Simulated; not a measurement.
## Run report: MgO, geometry relaxation (part 1 of 2)

MgO (4 atoms in the cell), computed with DFT PBE, scalar-relativistic, plane waves, PAW, no spin polarisation.

The structure was built on a prototype by a generator; it need not be a known phase. It belongs to a series of runs on one base structure; here: stacking AB. Figures and captions count atoms from 1; the log counts them from 0 in places.

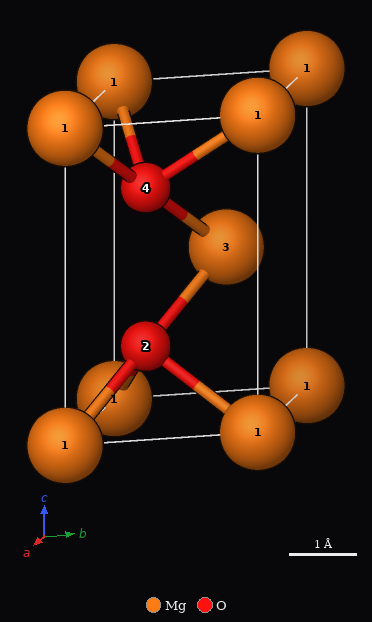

Figure 1. The structure as given in the input (ball-and-stick view of the cell of the calculation, seen slightly off an axis; atoms are numbered from 1 in the order of the input). Near neighbours in the crystal (not all of them lie inside the picture): Mg has 6 O at 2.13 Å; O has 6 Mg at 2.13 Å.

Key numbers

- outcome: converged
- space group (tolerance 0.01 Å): P6₃/mmc (194)
- electrons treated: 32
- free energy: −4987.3156 eV
- Fermi energy: 9.662 eV
- gap on the k-point mesh: 2.81 eV
- pressure: 0.00 GPa
- final volume: 39.73 Å³
- largest force (length of the vector) at the end: under 0.001 eV/Å
- final cell: a = 2.961 Å, b = 2.961 Å, c = 5.234 Å, α = 90.00°, β = 90.00°, γ = 120.00°
- hardware: 4 threads of Arm Neoverse V2, 24 GiB of memory available, shared host
- wall time: 6.7 s (CPU time 24 s)
- peak memory: 0.36 GiB

Input file
```yaml
crystal:
  lattice:
    - [3.0078223042, 0.0, 0.0]
    - [-1.5039111521, 2.6048505255, 0.0]
    - [0.0, 0.0, 4.9117598964]
  atoms:
    - { symbol: Mg, position: [0.0, 0.0, 0.0] }
    - { symbol: O, position: [0.6666666667, 0.3333333333, 0.25] }
    - { symbol: Mg, position: [0.3333333333, 0.6666666667, 0.5] }
    - { symbol: O, position: [0.6666666667, 0.3333333333, 0.75] }
basis:
  ecutwfc: 420
kpoints:
  mp_grid: { grid: [12, 12, 6] }
hamiltonian:
  xc: pbe
scf:
  occupations: { method: gaussian, width: 0.02 }
output:
  forces: true
  stress: true
  eigenvalues: true
  populations: true
relax:
  adjacent_minimum: "off"
  f_tol: 0.01
  max_steps: 45
  cell: { stress_tol: 0.05 }
```

Command:
```bash
dft run input.yaml --threads 4 --pin off --max-ram 12288MiB --backend cpu --events-out ev --progress --plain --runs-dir out
```

What the program printed
```
Engine: dft, aarch64-unknown-linux-gnu
Pseudopotentials: kind: paw
Pseudopotential: Mg, paw, valence charge 10, recommended cutoff 420 eV (normal), Mg.paw
Pseudopotential: O, paw, valence charge 6, recommended cutoff 420 eV (normal), O.paw
Functional definition: PBE
  parameter kappa = 0.804
  parameter beta = 0.06672455060314922
  exchange = pbe_x(kappa = kappa, mu = beta*pi^2/3)
  correlation = pbe_c(beta = beta)
Crystal: 4 atoms, lattice volume = 38.483 Å³
Basis set: ecut = 420 eV, 713 PW (Γ), exchange–correlation on 48×48×72 points (8 copies of the dense FFT grid, shifted against one another)
Bands: 20, of which v1, the nominal top of the filled ones, is band 16 counted from 1 (15 counted from 0)
Symmetry: 24 space group operations
Space group: P63/mmc (ITA 194), of the structure as read, at distance tolerance 3.4e-5 Å
k-points: 76 of 864
Non-local potential: Mg, projectors of the file, l = 0: 3, l = 1: 2, l = 2: 1
Non-local potential: O, projectors of the file, l = 0: 2, l = 1: 2, l = 2: 1
PAW form: soft (Blöchl's): semilocal exchange-correlation on the pseudo side does not see the compensation charge
PAW one-centre angular grid: Mg, 110 points (default); XC on 64 Gauss nodes
PAW one-centre angular grid: O, 110 points (default); XC on 64 Gauss nodes
Initial density: superposition of atomic densities (neutral atoms: chi_scale 0, normalization atom), corrected by the library's trained network
Initial wavefunctions: pseudopotential atomic-orbital guess
Functional: x = pbe(κ = 0.804, μ = 0.2195149727645171), c = pbe(β = 0.06672455060314922)
SCF iter   1: F=—  HF=-4987.047763 eV  |F-HF|=—  |Δ(HF+E_count)|=         —  Δρ=1.30e-3  dr2=4.60e-4  ethr=1.77e-3  ⟨swp⟩=6.1  Hψ=6830  notcnv=0
preconditioner: auto → none  [insulator: Δε(μ)=2.134 eV  Ē_g=14.883 eV  σ=0.020 eV  W_gap=1.00  n_scr=10 (ndim 8)  ℏωp=23.9 eV  f_vac=0.000  D(μ)=0.00/eV (n_scr^D=0)  ε∞_Penn≈3.6]
SCF iter   2: F=—  HF=-4987.049275 eV  |F-HF|=—  |Δ(HF+E_count)|=   1.51e-3  Δρ=6.42e-4  dr2=9.29e-5  ethr=1.44e-6  ⟨swp⟩=2.9  Hψ=3825  notcnv=0
SCF iter   3: F=—  HF=-4987.049372 eV  |F-HF|=—  |Δ(HF+E_count)|=   9.74e-5  Δρ=1.21e-4  dr2=2.36e-6  ethr=2.90e-7  ⟨swp⟩=2.1  Hψ=2328  notcnv=0
iter 4 did not close the SCF: its close was put off for the readings that it lacked (scf_convergence_deferred on its scf_iter line)
SCF iter   4: F=-4987.049374 eV  HF=-4987.049373 eV  |F-HF|=5.33e-7  |Δ(HF+E_count)|=   1.29e-6  Δρ=2.94e-5  dr2=9.01e-8  ethr=7.37e-9  ⟨swp⟩=2.0  Hψ=2736  notcnv=0
iter 5 did not close the SCF: its close was put off for the readings that it lacked (scf_convergence_deferred on its scf_iter line)
SCF iter   5: F=-4987.049374 eV  HF=-4987.049374 eV  |F-HF|=1.69e-8  |Δ(HF+E_count)|=   5.57e-7  Δρ=5.47e-6  dr2=3.92e-9  ethr=2.81e-10  ⟨swp⟩=2.0  Hψ=2570  notcnv=0
SCF iter   6: F=-4987.049374 eV  HF=-4987.049374 eV  |F-HF|=1.24e-10  |Δ(HF+E_count)|=   1.85e-8  Δρ=7.51e-7  dr2=1.52e-10  ethr=1.22e-11  ⟨swp⟩=1.9  Hψ=4680  notcnv=0
SCF 1 converged in 6 iterations: F = -4987.049374 eV  dr2 = 1.52e-10
  greatest PAW one-centre occupation: 1.000 electrons in one spin orbital (limit 2), on the Mg atom at site 2 (counted from 0), in its partial waves of l = 0
relax step   1: F+E_penalty+E_count = -4987.04937401 eV  Δ(F+E_penalty+E_count) = +0.000e0 eV  max|allowed force component| = 9.946e-17 eV/Å  Δτ_max = 0.0000 Å  P = +7.053 GPa  Ω = 38.483 Å³  (6 SCF iters, dr2 threshold 1.00e-7 eV, accepted)
Crystal: 4 atoms, lattice volume = 38.963 Å³
Basis set: ecut = 420 eV, 749 PW (Γ), exchange–correlation on 48×48×72 points (8 copies of the dense FFT grid, shifted against one another)
Initial density: handed on by an earlier stage of this run
Initial wavefunctions: those handed on with the density
iter 1 solved again at ethr=1.59e-5 eV; its pass at ethr=3.10e-3 eV (dr2=5.10e-3 eV) is discarded
SCF iter   1: F=—  HF=-4987.293782 eV  |F-HF|=—  |Δ(HF+E_count)|=         —  Δρ=6.99e-3  dr2=5.32e-3  ethr=1.59e-5  ⟨swp⟩=1.9  Hψ=8922  notcnv=0
preconditioner: auto → none  [insulator: Δε(μ)=2.775 eV  Ē_g=14.920 eV  σ=0.020 eV  W_gap=1.00  n_scr=10 (ndim 8)  ℏωp=23.8 eV  f_vac=0.000  D(μ)=0.00/eV (n_scr^D=0)  ε∞_Penn≈3.5]
SCF iter   2: F=—  HF=-4987.293724 eV  |F-HF|=—  |Δ(HF+E_count)|=   5.78e-5  Δρ=3.16e-3  dr2=8.25e-4  ethr=1.59e-5  ⟨swp⟩=2.4  Hψ=2248  notcnv=0
SCF iter   3: F=—  HF=-4987.294057 eV  |F-HF|=—  |Δ(HF+E_count)|=   3.33e-4  Δρ=4.01e-4  dr2=2.00e-5  ethr=2.58e-6  ⟨swp⟩=2.0  Hψ=2391  notcnv=0
SCF iter   4: F=—  HF=-4987.293967 eV  |F-HF|=—  |Δ(HF+E_count)|=   9.02e-5  Δρ=7.15e-5  dr2=6.52e-7  ethr=6.25e-8  ⟨swp⟩=2.1  Hψ=2142  notcnv=0
iter 5 did not close the SCF: its close was put off for the readings that it lacked (scf_convergence_deferred on its scf_iter line)
SCF iter   5: F=-4987.293968 eV  HF=-4987.293968 eV  |F-HF|=4.08e-10  |Δ(HF+E_count)|=   8.65e-7  Δρ=4.46e-6  dr2=3.33e-9  ethr=2.04e-9  ⟨swp⟩=2.1  Hψ=2315  notcnv=0
SCF iter   6: F=-4987.293968 eV  HF=-4987.293968 eV  |F-HF|=3.91e-11  |Δ(HF+E_count)|=   2.81e-9  Δρ=1.06e-6  dr2=1.78e-10  ethr=1.04e-11  ⟨swp⟩=1.5  Hψ=4540  notcnv=0
SCF 2 converged in 6 iterations: F = -4987.293968 eV  dr2 = 1.78e-10
relax step   2: F+E_penalty+E_count = -4987.29396770 eV  Δ(F+E_penalty+E_count) = -2.446e-1 eV  max|allowed force component| = 1.434e-16 eV/Å  Δτ_max = 0.0000 Å  P = +2.925 GPa  Ω = 38.963 Å³  energy of the carried Pulay correction = -2.675e-3 eV  (6 SCF iters, dr2 threshold 4.00e-7 eV, accepted)
Crystal: 4 atoms, lattice volume = 39.256 Å³
iter 1 solved again at ethr=1.69e-6 eV; its pass at ethr=3.10e-3 eV (dr2=5.40e-4 eV) is discarded
SCF iter   1: F=—  HF=-4987.302811 eV  |F-HF|=—  |Δ(HF+E_count)|=         —  Δρ=1.61e-3  dr2=5.02e-4  ethr=1.69e-6  ⟨swp⟩=1.5  Hψ=8188  notcnv=0
preconditioner: auto → none  [insulator: Δε(μ)=2.859 eV  Ē_g=14.873 eV  σ=0.020 eV  W_gap=1.00  n_scr=10 (ndim 8)  ℏωp=23.7 eV  f_vac=0.000  D(μ)=0.00/eV (n_scr^D=0)  ε∞_Penn≈3.5]
SCF iter   2: F=—  HF=-4987.302714 eV  |F-HF|=—  |Δ(HF+E_count)|=   9.64e-5  Δρ=6.16e-4  dr2=4.62e-5  ethr=1.57e-6  ⟨swp⟩=2.0  Hψ=1959  notcnv=0
SCF iter   3: F=—  HF=-4987.302625 eV  |F-HF|=—  |Δ(HF+E_count)|=   8.92e-5  Δρ=1.37e-4  dr2=2.26e-6  ethr=1.44e-7  ⟨swp⟩=2.0  Hψ=2053  notcnv=0
iter 4 did not close the SCF: its close was put off for the readings that it lacked (scf_convergence_deferred on its scf_iter line)
SCF iter   4: F=-4987.302626 eV  HF=-4987.302626 eV  |F-HF|=2.39e-8  |Δ(HF+E_count)|=   1.46e-6  Δρ=1.44e-5  dr2=3.22e-8  ethr=7.05e-9  ⟨swp⟩=2.0  Hψ=2114  notcnv=0
iter 5 did not close the SCF: its close was put off for the readings that it lacked (scf_convergence_deferred on its scf_iter line)
SCF iter   5: F=-4987.302626 eV  HF=-4987.302626 eV  |F-HF|=1.98e-10  |Δ(HF+E_count)|=   2.89e-8  Δρ=1.29e-6  dr2=4.43e-10  ethr=1.01e-10  ⟨swp⟩=2.6  Hψ=2719  notcnv=0
SCF iter   6: F=-4987.302626 eV  HF=-4987.302626 eV  |F-HF|=5.46e-12  |Δ(HF+E_count)|=  6.73e-11  Δρ=2.61e-7  dr2=9.54e-12  ethr=1.38e-12  ⟨swp⟩=1.0  Hψ=4557  notcnv=0
SCF 3 converged in 6 iterations: F = -4987.302626 eV  dr2 = 9.54e-12
relax step   3: F+E_penalty+E_count = -4987.30262649 eV  Δ(F+E_penalty+E_count) = -8.659e-3 eV  max|allowed force component| = 1.388e-16 eV/Å  Δτ_max = 0.0000 Å  P = +1.427 GPa  Ω = 39.256 Å³  energy of the carried Pulay correction = -3.927e-3 eV  (6 SCF iters, dr2 threshold 4.00e-7 eV, accepted)
Crystal: 4 atoms, lattice volume = 39.608 Å³
iter 1 solved again at ethr=1.02e-6 eV; its pass at ethr=3.10e-3 eV (dr2=3.26e-4 eV) is discarded
SCF iter   1: F=—  HF=-4987.303105 eV  |F-HF|=—  |Δ(HF+E_count)|=         —  Δρ=9.50e-4  dr2=2.93e-4  ethr=1.02e-6  ⟨swp⟩=2.2  Hψ=7652  notcnv=0
preconditioner: auto → none  [insulator: Δε(μ)=2.803 eV  Ē_g=14.790 eV  σ=0.020 eV  W_gap=1.00  n_scr=10 (ndim 8)  ℏωp=23.6 eV  f_vac=0.000  D(μ)=0.00/eV (n_scr^D=0)  ε∞_Penn≈3.5]
SCF iter   2: F=—  HF=-4987.302938 eV  |F-HF|=—  |Δ(HF+E_count)|=   1.67e-4  Δρ=2.54e-4  dr2=2.21e-5  ethr=9.16e-7  ⟨swp⟩=2.0  Hψ=1968  notcnv=0
SCF iter   3: F=—  HF=-4987.302939 eV  |F-HF|=—  |Δ(HF+E_count)|=   6.53e-7  Δρ=7.52e-5  dr2=1.58e-6  ethr=6.90e-8  ⟨swp⟩=2.0  Hψ=2036  notcnv=0
iter 4 did not close the SCF: its close was put off for the readings that it lacked (scf_convergence_deferred on its scf_iter line)
SCF iter   4: F=-4987.302939 eV  HF=-4987.302939 eV  |F-HF|=2.13e-9  |Δ(HF+E_count)|=   6.40e-7  Δρ=7.27e-6  dr2=7.89e-9  ethr=4.92e-9  ⟨swp⟩=2.0  Hψ=2123  notcnv=0
iter 5 did not close the SCF: its close was put off for the readings that it lacked (scf_convergence_deferred on its scf_iter line)
SCF iter   5: F=-4987.302939 eV  HF=-4987.302939 eV  |F-HF|=1.62e-10  |Δ(HF+E_count)|=  8.69e-10  Δρ=1.03e-6  dr2=4.37e-10  ethr=2.46e-11  ⟨swp⟩=2.5  Hψ=2626  notcnv=0
SCF iter   6: F=-4987.302939 eV  HF=-4987.302939 eV  |F-HF|=3.64e-12  |Δ(HF+E_count)|=  2.73e-12  Δρ=1.18e-7  dr2=2.16e-12  ethr=1.36e-12  ⟨swp⟩=1.0  Hψ=4399  notcnv=0
SCF 4 converged in 6 iterations: F = -4987.302939 eV  dr2 = 2.16e-12
relax step   4: F+E_penalty+E_count = -4987.30293938 eV  Δ(F+E_penalty+E_count) = -3.129e-4 eV  max|allowed force component| = 1.295e-16 eV/Å  Δτ_max = 0.0000 Å  P = +0.048 GPa  Ω = 39.608 Å³  energy of the carried Pulay correction = -5.223e-3 eV  (6 SCF iters, dr2 threshold 4.00e-7 eV, accepted)
Crystal: 4 atoms, lattice volume = 39.622 Å³
iter 1 solved again at ethr=1.13e-9 eV; its pass at ethr=3.10e-3 eV (dr2=3.63e-7 eV) is discarded
SCF iter   1: F=—  HF=-4987.302990 eV  |F-HF|=—  |Δ(HF+E_count)|=         —  Δρ=4.56e-5  dr2=3.77e-7  ethr=1.13e-9  ⟨swp⟩=2.0  Hψ=7868  notcnv=0
preconditioner: auto → none  [insulator: Δε(μ)=2.803 eV  Ē_g=14.789 eV  σ=0.020 eV  W_gap=1.00  n_scr=10 (ndim 8)  ℏωp=23.6 eV  f_vac=0.000  D(μ)=0.00/eV (n_scr^D=0)  ε∞_Penn≈3.5]
SCF iter   2: F=—  HF=-4987.302897 eV  |F-HF|=—  |Δ(HF+E_count)|=   9.27e-5  Δρ=1.82e-5  dr2=5.53e-8  ethr=1.13e-9  ⟨swp⟩=2.0  Hψ=2128  notcnv=0
iter 3 did not close the SCF: its close was put off for the readings that it lacked (scf_convergence_deferred on its scf_iter line)
SCF iter   3: F=-4987.302897 eV  HF=-4987.302897 eV  |F-HF|=1.25e-9  |Δ(HF+E_count)|=   2.28e-8  Δρ=3.16e-6  dr2=1.73e-9  ethr=1.73e-10  ⟨swp⟩=2.0  Hψ=2128  notcnv=0
iter 4 did not close the SCF: its close was put off for the readings that it lacked (scf_convergence_deferred on its scf_iter line)
SCF iter   4: F=-4987.302897 eV  HF=-4987.302897 eV  |F-HF|=7.28e-12  |Δ(HF+E_count)|=   1.53e-9  Δρ=3.03e-7  dr2=1.86e-11  ethr=5.41e-12  ⟨swp⟩=2.0  Hψ=2049  notcnv=0
iter 5 did not close the SCF: its close was put off for the readings that it lacked (scf_convergence_deferred on its scf_iter line)
SCF iter   5: F=-4987.302897 eV  HF=-4987.302897 eV  |F-HF|=9.09e-13  |Δ(HF+E_count)|=  1.09e-11  Δρ=4.21e-8  dr2=4.59e-13  ethr=1.00e-12  ⟨swp⟩=1.0  Hψ=1520  notcnv=0
iter 6 did not close the SCF: its close was put off for the readings that it lacked (scf_convergence_deferred on its scf_iter line)
SCF iter   6: F=-4987.302897 eV  HF=-4987.302897 eV  |F-HF|=9.09e-13  |Δ(HF+E_count)|=    0.00e0  Δρ=1.04e-8  dr2=2.52e-14  ethr=1.00e-12  ⟨swp⟩=1.0  Hψ=1520  notcnv=0
SCF iter   7: F=-4987.302897 eV  HF=-4987.302897 eV  |F-HF|=9.09e-13  |Δ(HF+E_count)|=  9.09e-13  Δρ=1.70e-9  dr2=4.38e-16  ethr=1.00e-12  ⟨swp⟩=1.0  Hψ=3344  notcnv=0
SCF 5 converged in 7 iterations: F = -4987.302897 eV  dr2 = 4.38e-16
relax step   5: F+E_penalty+E_count = -4987.30289736 eV  Δ(F+E_penalty+E_count) = +4.202e-5 eV  max|allowed force component| = 9.252e-17 eV/Å  Δτ_max = 0.0000 Å  P = +0.001 GPa  Ω = 39.622 Å³  energy of the carried Pulay correction = -5.273e-3 eV  (7 SCF iters, dr2 threshold 2.56e-8 eV, accepted)
Basis set: ecut = 420 eV, 749 PW (Γ), exchange–correlation on 40×40×72 points (8 copies of the dense FFT grid, shifted against one another)
Initial wavefunctions: pseudopotential atomic-orbital guess (no wavefunctions were taken with the density)
iter 1 solved again at ethr=1.89e-7 eV; its pass at ethr=3.10e-3 eV (dr2=6.04e-5 eV) is discarded
SCF iter   1: F=—  HF=-4987.315147 eV  |F-HF|=—  |Δ(HF+E_count)|=         —  Δρ=7.94e-4  dr2=3.38e-5  ethr=1.89e-7  ⟨swp⟩=3.0  Hψ=10604  notcnv=0
preconditioner: auto → none  [insulator: Δε(μ)=2.809 eV  Ē_g=14.790 eV  σ=0.020 eV  W_gap=1.00  n_scr=10 (ndim 8)  ℏωp=23.6 eV  f_vac=0.000  D(μ)=0.00/eV (n_scr^D=0)  ε∞_Penn≈3.5]
SCF iter   2: F=—  HF=-4987.315211 eV  |F-HF|=—  |Δ(HF+E_count)|=   6.39e-5  Δρ=3.73e-4  dr2=6.36e-6  ethr=1.05e-7  ⟨swp⟩=2.0  Hψ=2021  notcnv=0
SCF iter   3: F=—  HF=-4987.315255 eV  |F-HF|=—  |Δ(HF+E_count)|=   4.48e-5  Δρ=5.35e-5  dr2=1.67e-7  ethr=1.99e-8  ⟨swp⟩=2.0  Hψ=2109  notcnv=0
SCF iter   4: F=—  HF=-4987.315255 eV  |F-HF|=—  |Δ(HF+E_count)|=   9.52e-8  Δρ=6.10e-6  dr2=3.70e-9  ethr=5.23e-10  ⟨swp⟩=2.0  Hψ=2128  notcnv=0
iter 5 did not close the SCF: its close was put off for the readings that it lacked (scf_convergence_deferred on its scf_iter line)
SCF iter   5: F=-4987.315255 eV  HF=-4987.315255 eV  |F-HF|=8.19e-12  |Δ(HF+E_count)|=   1.07e-8  Δρ=1.95e-7  dr2=6.19e-12  ethr=1.16e-11  ⟨swp⟩=2.0  Hψ=2117  notcnv=0
SCF iter   6: F=-4987.315255 eV  HF=-4987.315255 eV  |F-HF|=0.00e0  |Δ(HF+E_count)|=  1.00e-11  Δρ=2.16e-8  dr2=7.61e-14  ethr=1.00e-12  ⟨swp⟩=3.0  Hψ=5044  notcnv=0
SCF 6 converged in 6 iterations: F = -4987.315255 eV  dr2 = 7.61e-14
relax step   6: F+E_penalty+E_count = -4987.31525538 eV  Δ(F+E_penalty+E_count) = -1.236e-2 eV  max|allowed force component| = 9.252e-17 eV/Å  Δτ_max = 0.0000 Å  P = +0.441 GPa  Ω = 39.622 Å³  stress off target by 1.13e0 GPa  SCF on the basis re-selected at this cell (its energy is not comparable with the rows above)  (6 SCF iters)
basis re-selected at this cell: Δ(F+E_penalty+E_count) = -1.236e-2 eV, ΔP = +0.440 GPa vs the last step (what re-selecting the basis moved, of the pressure what is left beyond the Pulay correction that the steps carried, after the strain that the cell walked since its last selection, with what the two solves' SCF thresholds leave and, on support functions, any second-order correction that the steps lacked; it is no measure of the basis error at this ecutwfc). The dense FFT grid was sized anew with the basis: this SCF ran on 20×20×36 points, the steps before it on 24×24×36, so part of this shift can come from that change (see relax.cell in the input reference). This SCF's stress stands 1.13e0 GPa from its target on what of the cell is left free (relax.cell.stress_tol is 5.00e-2 GPa) and its largest allowed force component is 9.25e-17 eV/Å (relax.f_tol is 1.00e-2 eV/Å): not within both, so this SCF does not close the relaxation
Crystal: 4 atoms, lattice volume = 39.722 Å³
iter 1 solved again at ethr=1.17e-7 eV; its pass at ethr=3.10e-3 eV (dr2=3.75e-5 eV) is discarded
```
